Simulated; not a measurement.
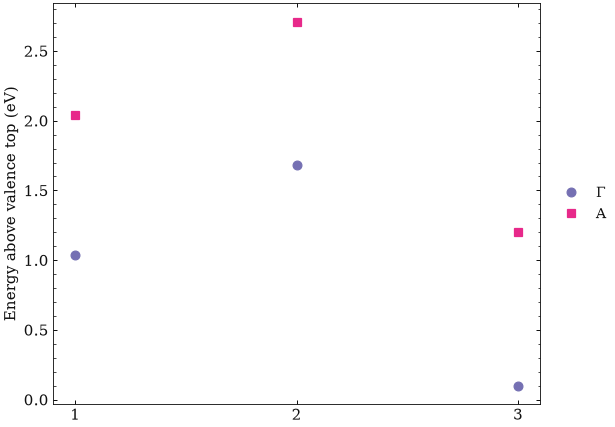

Lowest conduction level at each named k point, counted from the valence-band top at Γ, by several methods on one cell of CdO, space group P6_3mc, 8 atoms in the cell, relaxed with r2SCAN; a = 3.608 Å, c = 11.569 Å (hexagonal axes). All runs are without spin-orbit coupling and carry no moments.

Question: Which column is which method? They are PBE0, r2SCAN and HSE06.

Answer: 1 is HSE06; 2 is PBE0; 3 is r2SCAN.

```
method  program  Γ (eV)  A (eV)
r2SCAN  unnamed    0.10    1.20
 HSE06  unnamed    1.04    2.04
  PBE0  unnamed    1.68    2.71
```

Question: Does PBE0 shift these levels rigidly from r2SCAN?

Answer: The shifts are +1.58 eV at Γ and +1.51 eV at A, and at points that aren't plotted +1.78 eV (M), +1.79 eV (L), +1.92 eV (K) and +1.90 eV (H): over the named points that both runs hold, a spread of 0.41 eV on a mean of 1.75 eV, so one shift describes them only roughly.

Settings. r2SCAN: built-in PAW set, 12×12×2 k mesh, 500 eV cutoff, Fermi-Dirac smearing of 0.02 eV. HSE06: built-in PAW set, 6×6×2 k mesh, 420 eV cutoff, Fermi-Dirac smearing of 0.02 eV. PBE0: built-in PAW set, 6×6×2 k mesh, 420 eV cutoff, fixed occupations.

These are three of the 5 methods that were run on this cell. The PAW data sets were made with another functional. The usual form of CdO is rocksalt. HSE06 and PBE0: the k mesh is thin for exact exchange. LDA, GGA and most meta-GGA functionals understate gaps.

Wall-clock times with 8 atoms in the input: r2SCAN single point, 21 s on 2 threads of AMD EPYC 7R13 (Zen 3); PBE0 single point, 1.9 min on 4 threads of Intel Xeon Platinum 8488C (Sapphire Rapids); HSE06 single point, 2.4 min on one NVIDIA H100 GPU, with 2 threads of AMD EPYC 7R13 (Zen 3). Each time covers all that its run computed. The hosts were shared with other jobs. The program was a development build.
